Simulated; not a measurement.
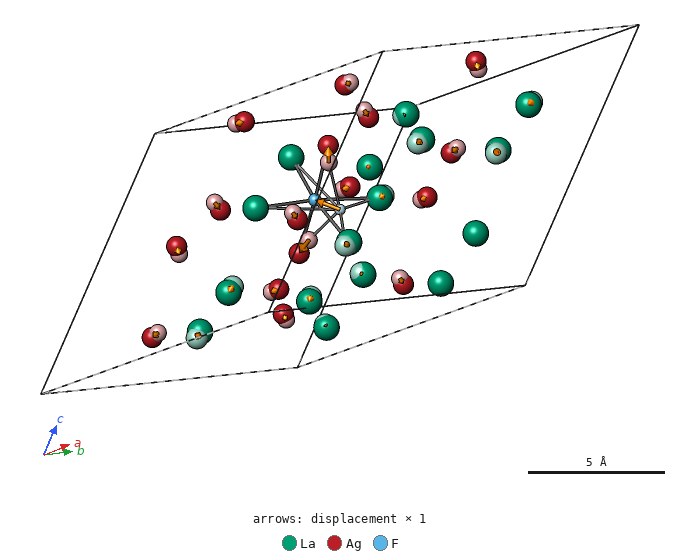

A relaxation of a defect cell of composition La16Ag16F. The starting structure is drawn faded, the final one solid; orange arrows show the displacements, at their true length.

A ball-and-stick model of the cell of the calculation, reduced to other axes (origin shifted), seen from a free direction. Lengths and directions refer to the drawn axes.

Atoms near the defect were shaken at random by about 0.05 Å in each direction, so part of the fall in energy undoes that.

All numbers below come from an electronic-structure code, DFT PBEsol, scalar-relativistic, plane waves, PAW.

Input
```yaml
crystal:
  lattice:
    - [-7.5007828608, 0.0, -7.5007828608]
    - [-7.5007828608, 7.5007828608, 0.0]
    - [0.0, 7.5007828608, -7.5007828608]
  atoms:
    - { symbol: La, position: [0.75, 0.75, 0.25] }
    - { symbol: La, position: [0.75, 0.75, 0.75] }
    - { symbol: La, position: [0.75, 0.25, 0.25] }
    - { symbol: La, position: [0.5, 0.5, 0.0] }
    - { symbol: La, position: [0.7475171523, 0.2526878535, 0.7517189053] }
    - { symbol: La, position: [0.5, 0.5, 0.5] }
    - { symbol: La, position: [0.25, 0.75, 0.25] }
    - { symbol: La, position: [0.25, 0.75, 0.75] }
    - { symbol: La, position: [0.5, 0.0, 0.0] }
    - { symbol: La, position: [0.5, 0.0, 0.5] }
    - { symbol: La, position: [0.25, 0.25, 0.25] }
    - { symbol: La, position: [1.0, 0.5, 1.0] }
    - { symbol: La, position: [0.25, 0.25, 0.75] }
    - { symbol: La, position: [0.0, 0.5, 0.5] }
    - { symbol: La, position: [1.0039212165, 0.998711632, -0.0064273844] }
    - { symbol: La, position: [0.0, 0.0, 0.5] }
    - { symbol: Ag, position: [0.375, 0.875, 0.375] }
    - { symbol: Ag, position: [0.375, 0.875, 0.875] }
    - { symbol: Ag, position: [0.375, 0.375, 0.375] }
    - { symbol: Ag, position: [0.125, 0.625, 0.125] }
    - { symbol: Ag, position: [0.375, 0.375, 0.875] }
    - { symbol: Ag, position: [0.125, 0.625, 0.625] }
    - { symbol: Ag, position: [0.875, 0.875, 0.375] }
    - { symbol: Ag, position: [0.875, 0.875, 0.875] }
    - { symbol: Ag, position: [0.125, 0.125, 0.125] }
    - { symbol: Ag, position: [0.125, 0.125, 0.625] }
    - { symbol: Ag, position: [0.875, 0.375, 0.375] }
    - { symbol: Ag, position: [0.625, 0.625, 0.125] }
    - { symbol: Ag, position: [0.876561154, 0.368867072, 0.8755737341] }
    - { symbol: Ag, position: [0.625, 0.625, 0.625] }
    - { symbol: Ag, position: [0.6203819726, 0.1267609911, 0.1198209169] }
    - { symbol: Ag, position: [0.625, 0.125, 0.625] }
    - { symbol: F, position: [0.8092905187, 0.1897207316, 0.943194635] }
basis:
  ecutwfc: 420
  xc_grid: 2
kpoints:
  mp_grid: { grid: [3, 3, 3], shift: [0.0, 0.0, 0.0] }
hamiltonian:
  xc: pbesol
scf:
  occupations: { method: gaussian, width: 0.05 }
output:
  forces: true
  stress: false
  eigenvalues: true
  write_density: true
  write_potential: true
  elf: true
  volumetric_format: npy
relax:
  adjacent_minimum: "off"
  f_tol: 0.03
  max_steps: 40
```

Launched with:
```bash
dft run input.yaml --threads 8 --pin off --max-ram 14336MiB --backend cpu --events-out ev --progress --plain --runs-dir out
```

Question: What did the optimiser do to the structure, and how much energy did it gain?

Answer: F33 moves most: 1.01 Å along [−1 −1 1]. Largest moves by element: F 1.01 Å, Ag 0.75 Å, La 0.33 Å. The lattice vectors keep their values. Among the contacts that change: Ag22–Ag29 3.785 → 2.880 Å, Ag17–Ag31 3.730 → 2.880 Å, La4–F33 3.342 → 2.507 Å, La3–F33 3.321 → 2.509 Å. Bond angles that change, for instance: La5–F33–La15 123.2° → 78.0°. The energy falls by 2.483 eV per cell of the calculation in 8 accepted moves (9 points after the start). Largest force component: 3.6 eV/Å at the start, 0.018 eV/Å at the end. The line search rejected the trial step at point 8 of the run, counted from 0.

Limits of the set-up: the cell has an odd number of electrons but was run without spin polarisation.

Time and hardware: the PBEsol relaxation behind this (33 atoms in its input) took 20 min of wall time on 8 threads of Arm Neoverse V2, with a peak memory of 9.2 GiB. The host was shared, and the program was a development build.
